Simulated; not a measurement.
Single-point calculation of GdB6

System: GdB6 (Pm-3m, 7 atoms in the cell).
Method: DFT PBEsol, scalar-relativistic, plane waves, PAW, spin-polarised.

The structure was built on a prototype by a generator; it need not be a known phase. Figures and captions count atoms from 1; the log counts them from 0 in places.

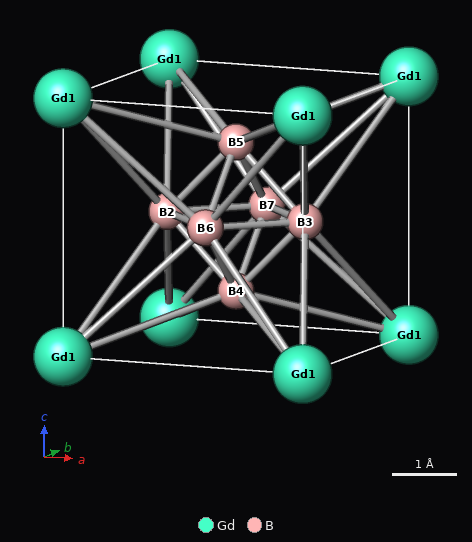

**Figure 1.** The structure (ball-and-stick view of the cell of the calculation, seen slightly off an axis; atoms are numbered from 1 in the order of the input). An atom can appear more than once, as a periodic image.

Results in brief:

```tsv
quantity	value
outcome	converged
space group (tolerance 0.01 Å)	Pm-3m (221)
electrons treated	36
free energy	−10146.6451 eV
Fermi energy	12.317 eV
gap on the k-point mesh	none (metallic)
net moment of the cell	6.67 μB
integrated absolute moment	6.81 μB
pressure	0.60 GPa
largest force (length of the vector)	3.343 eV/Å
hardware	8 threads of Arm Neoverse V2, 24 GiB of memory available, shared host
wall time	1.1 s (CPU time 6 s)
peak memory	0.4 GiB
```

Notes:

The electronic state found may not be the lowest one.

Input file:
```yaml
crystal:
  lattice:
    - [4.12566651, 0.0, 0.0]
    - [0.0, 4.12566651, 0.0]
    - [0.0, 0.0, 4.12566651]
  atoms:
    - { symbol: Gd, position: [0.0, 0.0, 0.0], spin: 7.0 }
    - { symbol: B, position: [0.2117, 0.5, 0.5] }
    - { symbol: B, position: [0.7883, 0.5, 0.5] }
    - { symbol: B, position: [0.5, 0.5, 0.2117] }
    - { symbol: B, position: [0.5, 0.5, 0.7883] }
    - { symbol: B, position: [0.5, 0.2117, 0.5] }
    - { symbol: B, position: [0.5, 0.7883, 0.5] }
basis:
  ecutwfc: 420
kpoints:
  mp_grid: { grid: [4, 4, 4] }
hamiltonian:
  xc: pbesol
scf:
  occupations: { method: gaussian, width: 0.1 }
  lower_state_search: "off"
output:
  forces: true
  stress: true
  eigenvalues: true
  populations: true
  hubbard: { sites: [{ species: Gd, l: f }] }
magnetization:
  spin_polarized: true
```

Run as:
```bash
dft run input.yaml --threads 8 --pin off --max-ram 14336MiB --backend cpu --events-out ev --progress --plain --runs-dir out
```

What the program printed:
```
Gd: projections on atomic orbitals take those of the free atom [Kr 4d10] 4f7 5s2 5p6 5d1 6s2, of charge +0.00 (hamiltonian.pseudopotentials.projection_atoms); the dataset's partial waves leave at most 2.5e-4 of an orbital's norm unspanned inside its sphere
Engine: dft, aarch64-unknown-linux-gnu
Pseudopotentials: kind: paw
Pseudopotential: Gd, paw, valence charge 18, recommended cutoff 420 eV (normal), Gd.paw
Pseudopotential: B, paw, valence charge 3, recommended cutoff 420 eV (normal), B.paw
Functional definition: PBEsol
  exchange = pbesol_x
  correlation = pbesol_c
Crystal: 7 atoms, lattice volume = 70.223 Å³
Basis set: ecut = 420 eV, 1357 PW (Γ), exchange–correlation on 60×60×60 points (8 copies of the dense FFT grid, shifted against one another)
Bands: 29, of which v1, the nominal top of the filled ones, is band 18 counted from 1 (17 counted from 0)
Symmetry: 48 space group operations
Space group: Pm-3m (ITA 221), of the structure as read, at distance tolerance 4.1e-5 Å
Magnetic group: BNS 221.92 (UNI 1594), of the structure as read, at distance tolerance 4.1e-5 Å
k-points: 10 of 64
Non-local potential: Gd, projectors of the file, l = 0: 3, l = 1: 2, l = 2: 2, l = 3: 3
Non-local potential: B, projectors of the file, l = 0: 2, l = 1: 2, l = 2: 1
PAW form: soft (Blöchl's): semilocal exchange-correlation on the pseudo side does not see the compensation charge
PAW frozen core: Gd, regenerated for the run's functional, and the local potential with it (the file was generated under x = pbe(κ = 0.804, μ = 0.2195149727645171), c = pbe(β = 0.06672455060314922))
PAW frozen core: B, regenerated for the run's functional, and the local potential with it (the file was generated under x = pbe(κ = 0.804, μ = 0.2195149727645171), c = pbe(β = 0.06672455060314922))
PAW one-centre angular grid: Gd, 590 points (default); XC on 64 Gauss nodes
PAW one-centre angular grid: B, 110 points (default); XC on 64 Gauss nodes
Initial density: superposition of atomic densities (chi_scale 0.1, normalization cell, long waves kept (reshape's long-wave potential 0.00 eV rms))
Starting moments: Σ|m| = 7 μB on 1 of 7 sites
Initial wavefunctions: pseudopotential atomic-orbital guess
Functional: x = pbesol(κ = 0.804, μ = 0.12345679012345678), c = pbesol(β = 0.046)
SCF iter   1: F=—  HF=-10148.612847 eV  |F-HF|=—  |Δ(HF+E_count)|=         —  Δρ=2.07e-1 (↑1.62e-1 ↓2.07e-1)  dr2=1.60e1  dr2_m=2.05e1  M=7.041 μB ∫|m|=7.158 μB  β_m=1.00  ethr=3.10e-3  ⟨swp⟩=5.8  Hψ=2659  notcnv=0
preconditioner: auto → Kerker (q_TF=auto, 2.441 Å⁻¹)  [metal: Δε(μ)=0.047 eV  Ē_g=12.072 eV  σ=0.100 eV  W_gap=0.26  n_scr=18 (ndim 8)  ℏωp=25.8 eV  f_vac=0.000  D(μ)=1.97/eV (n_scr^D=18)]
spin=Collinear: Kerker preconditioning applied to the charge; magnetization (m = ρ↑ − ρ↓) channel mixes plain (no charge-response kernel on spin).
SCF iter   2: F=—  HF=-10143.164647 eV  |F-HF|=—  |Δ(HF+E_count)|=    5.45e0  Δρ=3.47e-2 (↑3.47e-2 ↓3.12e-2)  dr2=7.00e0  dr2_m=2.38e-2  M=6.656 μB ∫|m|=6.766 μB  β_m=0.30  ethr=3.10e-3  ⟨swp⟩=2.9  Hψ=1304  notcnv=0  defer=78
SCF iter   3: F=—  HF=-10144.667879 eV  |F-HF|=—  |Δ(HF+E_count)|=    1.50e0  Δρ=3.11e-2 (↑1.82e-2 ↓3.11e-2)  dr2=3.55e0  dr2_m=6.12e-2  M=7.017 μB ∫|m|=7.072 μB  β_m=1.00  ethr=3.10e-3  ⟨swp⟩=3.0  Hψ=1207  notcnv=0  defer=71
SCF iter   4: F=—  HF=-10145.076728 eV  |F-HF|=—  |Δ(HF+E_count)|=   4.09e-1  Δρ=1.63e-2 (↑1.12e-2 ↓1.63e-2)  dr2=9.49e-2  dr2_m=9.30e-2  M=6.657 μB ∫|m|=6.784 μB  β_m=0.30  ethr=3.10e-3  ⟨swp⟩=3.7  Hψ=1165  notcnv=0  defer=61
SCF iter   5: F=—  HF=-10145.906896 eV  |F-HF|=—  |Δ(HF+E_count)|=   8.30e-1  Δρ=8.19e-3 (↑7.68e-3 ↓8.19e-3)  dr2=5.39e-2  dr2_m=3.51e-2  M=6.665 μB ∫|m|=6.804 μB  β_m=1.00  ethr=2.64e-4  ⟨swp⟩=2.4  Hψ=1165  notcnv=0  defer=55
SCF iter   6: F=—  HF=-10146.344240 eV  |F-HF|=—  |Δ(HF+E_count)|=   4.37e-1  Δρ=3.45e-3 (↑1.33e-3 ↓3.45e-3)  dr2=6.11e-3  dr2_m=3.03e-3  M=6.656 μB ∫|m|=6.762 μB  β_m=0.30  ethr=1.50e-4  ⟨swp⟩=2.2  Hψ=1036  notcnv=0  defer=55
SCF iter   7: F=—  HF=-10146.494982 eV  |F-HF|=—  |Δ(HF+E_count)|=   1.51e-1  Δρ=8.51e-4 (↑8.51e-4 ↓7.65e-4)  dr2=5.18e-4  dr2_m=2.56e-4  M=6.659 μB ∫|m|=6.789 μB  β_m=1.00  ethr=1.70e-5  ⟨swp⟩=2.0  Hψ=923  notcnv=0  defer=55
SCF iter   8: F=—  HF=-10146.571692 eV  |F-HF|=—  |Δ(HF+E_count)|=   7.67e-2  Δρ=1.87e-3 (↑4.74e-4 ↓1.87e-3)  dr2=3.72e-3  dr2_m=3.32e-4  M=6.665 μB ∫|m|=6.808 μB  β_m=1.00  ethr=1.44e-6  ⟨swp⟩=2.0  Hψ=886  notcnv=0  defer=55
SCF iter   9: F=—  HF=-10146.606113 eV  |F-HF|=—  |Δ(HF+E_count)|=   3.44e-2  Δρ=1.34e-3 (↑9.05e-4 ↓1.34e-3)  dr2=3.68e-3  dr2_m=3.20e-5  M=6.667 μB ∫|m|=6.814 μB  β_m=1.00  ethr=1.44e-6  ⟨swp⟩=2.0  Hψ=914  notcnv=0  defer=55
SCF iter  10: F=—  HF=-10146.625066 eV  |F-HF|=—  |Δ(HF+E_count)|=   1.90e-2  Δρ=8.24e-4 (↑8.24e-4 ↓7.88e-4)  dr2=2.06e-3  dr2_m=1.70e-6  M=6.667 μB ∫|m|=6.814 μB  β_m=0.30  ethr=1.44e-6  ⟨swp⟩=2.0  Hψ=884  notcnv=0  defer=55
Mixer restart at iter 10: flushing history
spin-set hold released at iteration 10 (site moments contracting): the magnetisation degrees of freedom join the quasi-Newton model from the next iteration; the mixer history was flushed
SCF iter  11: F=—  HF=-10146.635127 eV  |F-HF|=—  |Δ(HF+E_count)|=   1.01e-2  Δρ=5.21e-4 (↑5.21e-4 ↓1.84e-4)  dr2=3.76e-4  dr2_m=3.57e-5  M=6.665 μB ∫|m|=6.810 μB  β_m=0.64  ethr=1.44e-6  ⟨swp⟩=2.0  Hψ=821  notcnv=0  defer=55
SCF iter  12: F=—  HF=-10146.647737 eV  |F-HF|=—  |Δ(HF+E_count)|=   1.26e-2  Δρ=3.89e-3 (↑8.92e-4 ↓3.89e-3)  dr2=1.57e-2  dr2_m=1.56e-3  M=6.694 μB ∫|m|=6.845 μB  β_m=0.43  ethr=1.04e-6  ⟨swp⟩=2.0  Hψ=969  notcnv=0  defer=55
SCF iter  13: F=—  HF=-10146.645104 eV  |F-HF|=—  |Δ(HF+E_count)|=   2.63e-3  Δρ=1.32e-4 (↑1.21e-4 ↓1.32e-4)  dr2=5.87e-5  dr2_m=3.07e-6  M=6.667 μB ∫|m|=6.813 μB  β_m=0.63  ethr=1.04e-6  ⟨swp⟩=2.1  Hψ=978  notcnv=0  defer=55
SCF iter  14: F=—  HF=-10146.645091 eV  |F-HF|=—  |Δ(HF+E_count)|=   1.28e-5  Δρ=8.13e-5 (↑7.72e-5 ↓8.13e-5)  dr2=9.89e-6  dr2_m=2.69e-6  M=6.666 μB ∫|m|=6.812 μB  β_m=0.79  ethr=1.63e-7  ⟨swp⟩=1.7  Hψ=759  notcnv=0  defer=55
SCF iter  15: F=—  HF=-10146.645097 eV  |F-HF|=—  |Δ(HF+E_count)|=   6.02e-6  Δρ=1.59e-4 (↑1.95e-5 ↓1.59e-4)  dr2=1.47e-5  dr2_m=3.90e-6  M=6.665 μB ∫|m|=6.810 μB  β_m=0.79  ethr=2.75e-8  ⟨swp⟩=2.0  Hψ=838  notcnv=0  defer=55
SCF iter  16: F=—  HF=-10146.645097 eV  |F-HF|=—  |Δ(HF+E_count)|=   7.79e-7  Δρ=1.33e-5 (↑5.80e-6 ↓1.33e-5)  dr2=1.86e-7  dr2_m=1.88e-8  M=6.666 μB ∫|m|=6.811 μB  β_m=0.87  ethr=2.75e-8  ⟨swp⟩=2.0  Hψ=762  notcnv=0  defer=55
SCF iter  17: F=-10146.645097 eV  HF=-10146.645097 eV  |F-HF|=1.16e-8  |Δ(HF+E_count)|=   1.24e-8  Δρ=5.59e-6 (↑8.65e-7 ↓5.59e-6)  dr2=2.50e-8  dr2_m=4.91e-9  M=6.666 μB ∫|m|=6.811 μB  ethr=2.78e-10  ⟨swp⟩=11.3  Hψ=2871  notcnv=0
SCF 1 converged in 17 iterations: F = -10146.645097 eV  dr2 = 2.50e-8
  greatest PAW one-centre occupation: 0.998 electrons in one spin orbital (limit 2), on the Gd atom at site 0 (counted from 0), in its partial waves of l = 0
```

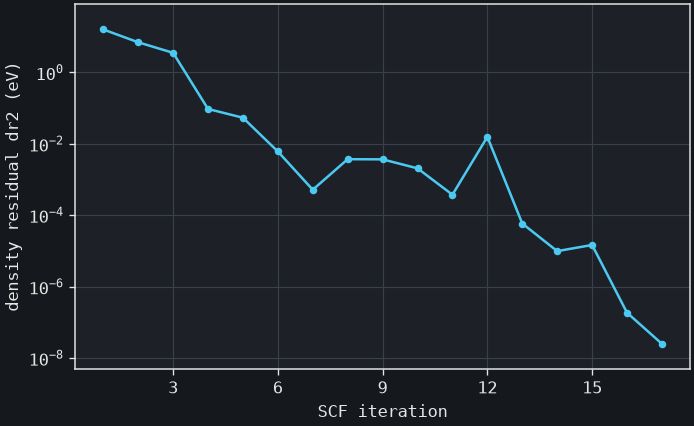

**Figure 2.** Convergence of the self-consistent field: density residual dr2 against the SCF iteration. The residual falls unevenly and jumps up by a factor of two or more 2 times on the way down.

```
SCF converged after 17 iterations
Magnetization: 6.6659 μB (21.3329 up, 14.6671 down)
Absolute magnetization: 6.8115 μB (∫|ρ↑−ρ↓|, with the PAW one-centre terms)
Spin contamination: 0.1095 ħ² per cell (⟨S²⟩ above its minimum at these occupations)
Per-site moments (μB) at R_I (Å): [(6.707043441720241, 1.2561553547647466), (-0.003998345814738447, 0.6938693641083509), (-0.003998345814738322, 0.6938693641083508), (-0.003998345814738356, 0.6938693641083509), (-0.00399834581473825, 0.6938693641083508), (-0.003998345814738376, 0.6938693641083509), (-0.003998345814738374, 0.6938693641083508)]
Free energy (F): -10146.645097 eV
Harris-Foulkes:  -10146.645097 eV  (|F-HF|=1.16e-8)
Internal energy: -10146.633751 eV  (E = F + TS)
E sigma→0 (E₀):  -10146.639424 eV
Entropy (-TS):   -0.011346 eV (-1.621 meV/atom)
Fermi energy:    12.317075 eV
--- Per-component energies (eV) ---
  E_band       = 48.895456
  E_kinetic    = 702.421150
  E_local      = -2271.784478  (includes V_loc(G=0)·N_el)
  E_nonlocal   = 373.365298
  E_hartree    = 928.758343
  E_xc         = -424.530687
  E_vxc        = -482.246577  (∫ρ·V_xc dr)
  E_paw        = -6806.475895  (= ΣΔE_a)
  E_vpaw       = -130.385637  (= ΣTr[D̂ρ^β])
  E_aug_tail   = -0.000018  (compensation charges beyond the density's cutoff)
  E_ewald      = -2649.136900
  E_core_change = 0.749436  (= ΣΔE_core)
  E_smearing   = -0.011346  (= −TS)
  E_closure    = 0.000000  (closes the sum)
  Σ components = -10146.645097   (vs F -10146.645097, Δ=0.00e0)
--- Forces (eV/Å), atoms counted from 1 ---
  atom   1  Gd    -0.00000000     0.00000000     0.00000000
  atom   2  B     -3.34339258     0.00000000     0.00000000
  atom   3  B      3.34339258    -0.00000000     0.00000000
  atom   4  B      0.00000000    -0.00000000    -3.34339258
  atom   5  B      0.00000000     0.00000000     3.34339258
  atom   6  B     -0.00000000    -3.34339258     0.00000000
  atom   7  B      0.00000000     3.34339258     0.00000000
  max |Σ_I F_I| component: 1.78e-15 eV/Å
--- Stress (GPa, compression-positive) ---
        0.603910       0.000000       0.000000
        0.000000       0.603910       0.000000
        0.000000       0.000000       0.603910
  P = ⅓ Tr σ = 0.6039 GPa (6.039 kbar)
--- Band table (eV; the first three rows and the last of 20) ---
  k-point 0 ↑: bands = ["-33.2392", "-10.7193", "-10.7193", "-10.7193", "-4.1994", "3.7234", "4.0786", "4.0786", "4.0786", "5.8686", "5.8686", "7.7038", "7.7038", "7.7038", "7.7099", "7.7951", "7.7951", "7.7951", "9.9689", "9.9689", "9.9689", "13.7170", "13.7170", "14.1720", "14.1720", "14.1720", "15.6597", "15.6597", "15.6597"]
  k-point 1 ↑: bands = ["-33.2373", "-10.7932", "-10.7110", "-10.7110", "-4.0200", "2.1745", "4.1717", "4.1717", "4.6879", "6.0822", "7.4896", "7.6680", "7.6680", "7.6760", "7.7676", "7.7676", "7.7899", "7.9242", "9.1877", "9.1877", "10.2561", "11.3056", "14.2873", "14.3102", "14.3102", "14.9284", "15.7906", "16.3193", "16.3193"]
  k-point 2 ↑: bands = ["-33.2355", "-10.8652", "-10.7026", "-10.7026", "-3.8220", "1.3602", "4.2757", "4.2757", "4.9686", "6.3274", "7.5462", "7.5462", "7.6458", "7.7136", "7.7636", "7.7636", "7.9808", "8.7066", "8.7066", "9.2811", "10.0555", "10.6077", "13.7335", "13.7335", "14.2020", "14.5897", "15.8489", "17.7606", "18.3811"]
  k-point 9 ↓: bands = ["-30.2751", "-8.7116", "-8.7116", "-8.7116", "-3.5279", "2.2698", "2.2698", "2.2698", "6.8726", "6.8726", "6.8726", "9.8427", "9.8427", "9.8427", "12.5285", "12.6520", "12.6520", "12.6520", "12.6602", "12.6602", "12.6602", "15.6831", "15.7354", "16.6950", "16.6950", "16.8372", "16.8372", "16.8372", "19.5787"]
--- Löwdin populations: 7 sites ---
  site symbol       q [e]    m [muB]
     0     Gd     16.9361     6.7461
     1      B      3.1600    -0.0118
     2      B      3.1600    -0.0118
     3      B      3.1600    -0.0118
     4      B      3.1600    -0.0118
     5      B      3.1600    -0.0118
     6      B      3.1600    -0.0118
  spilling = 0.002887 (of n_electrons = 36.000000)
--- Occupation matrices: 1 shell (Löwdin-built; ε = 2.00e-2, provisional) ---
  Gd0 f_4F: site group Oh (m-3m)
  Gd0 f_4F up     Tr n = 6.9925  λ = 0.999 0.999 0.999 0.999 0.999 0.999 0.999  [7× z3 0.14 (T1u 0.43) T1u(0.43)]
  Gd0 f_4F dn     Tr n = 0.3215  λ = 0.020 0.041 0.041 0.041 0.060 0.060 0.060  [xyz 1.00 (A2u 1.00) A2u(1.00) | 6× z3 0.17 (T1u 0.50) T1u(0.50)]
  Tr n, λ and their labels are of the run-group-symmetrised matrices; stabiliser: 48 of 96 elements of G0×{1,Θ} (closed), max defect 4.2e-15 at τ = 4.2e-3
```

File populations.tsv:
```
# site	symbol	l	j	q_up	q_dn
# orbitals = lowdin
# n_electrons = 36.000000
# spilling = 0.002887
# projection_atom_Gd: [Kr 4d10] 4f7 5s2 5p6 5d1 6s2
0	Gd	0_5S	-	0.982935	0.985306
0	Gd	0_6S	-	0.090526	0.084120
0	Gd	1_5P	-	2.990282	2.983225
0	Gd	2_5D	-	0.784903	0.720807
0	Gd	3_4F	-	6.992483	0.321539
1	B	0_2S	-	0.306003	0.307750
1	B	1_2P	-	1.268090	1.278148
2	B	0_2S	-	0.306003	0.307750
2	B	1_2P	-	1.268090	1.278148
3	B	0_2S	-	0.306003	0.307750
3	B	1_2P	-	1.268090	1.278148
4	B	0_2S	-	0.306003	0.307750
4	B	1_2P	-	1.268090	1.278148
5	B	0_2S	-	0.306003	0.307750
5	B	1_2P	-	1.268090	1.278148
6	B	0_2S	-	0.306003	0.307750
6	B	1_2P	-	1.268090	1.278148
```

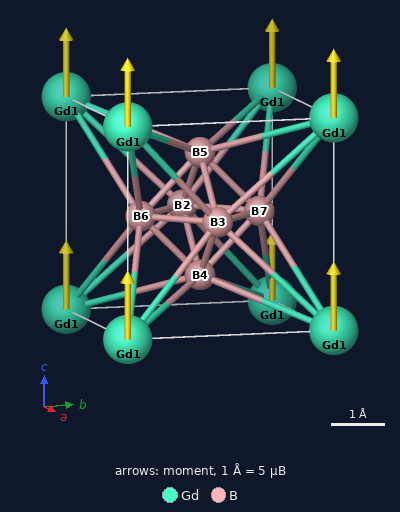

**Figure 3.** Magnetic moments of the sites as yellow arrows (ball-and-stick view of the cell of the calculation, seen slightly off an axis; atoms are numbered from 1 in the order of the input); small moments hardly show. The run is collinear, so the axis drawn is arbitrary. Site moments: Gd1 (6.71 μB). They are counted near the atoms and needn't add up to the moment of the cell.

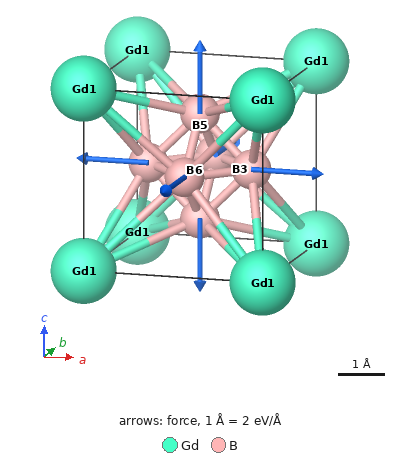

**Figure 4.** Forces on the atoms as blue arrows (ball-and-stick view of the cell of the calculation, seen slightly off an axis; atoms are numbered from 1 in the order of the input). The largest act on all 6 B atoms (3.34 eV/Å). The geometry is not a stationary point of this energy.
